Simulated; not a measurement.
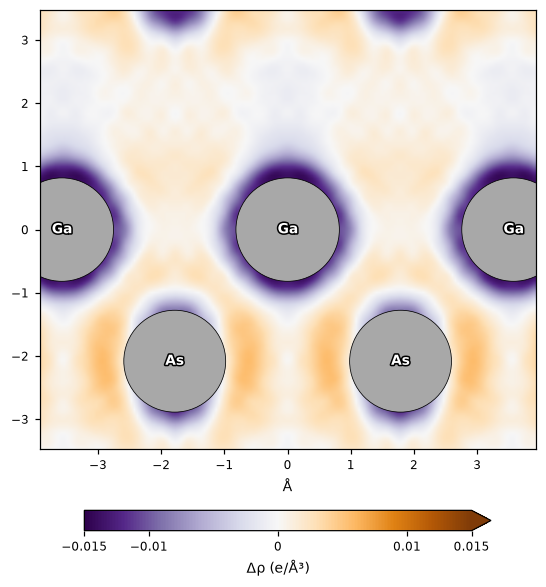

GaAs. Difference of the valence pseudo-densities of two functionals at the same geometry, on the (110) plane of the calculation cell: one of HSE06 and r2SCAN50 less the other.

Space group P-6m2; a cell that goes back to a database of computed crystals (as listed there, or changed since), not necessarily the ambient phase; a generated structure, not necessarily the stable one.

Both computed with an electronic-structure code (plane waves, PAW), on the same k-point mesh. Grey discs cover the atomic cores.

```xyz
2
Lattice="3.6064 0.0000 0.0000 -1.8032 3.1232 0.0000 0.0000 0.0000 3.5732" Properties=species:S:1:pos:R:3 pbc="T T T"
Ga    0.0000    2.0822    1.7866
As    0.0000    0.0000    0.0000
```

Q: Which was subtracted from which, and what does the map show?

A: It is r2SCAN50 less HSE06. Against HSE06, r2SCAN50 gives less density around Ga (−0.009 e/Å³ on average at 1.0 Å from the nucleus).

Wall times with 2 atoms in the input: r2SCAN50 single point, 22 s; HSE06 band structure, 37 s. They ran on one NVIDIA H100 GPU, with 2 threads of AMD EPYC 7R13 (Zen 3). This isn't a like-for-like benchmark. The hosts were shared with other jobs. The program was a development build.
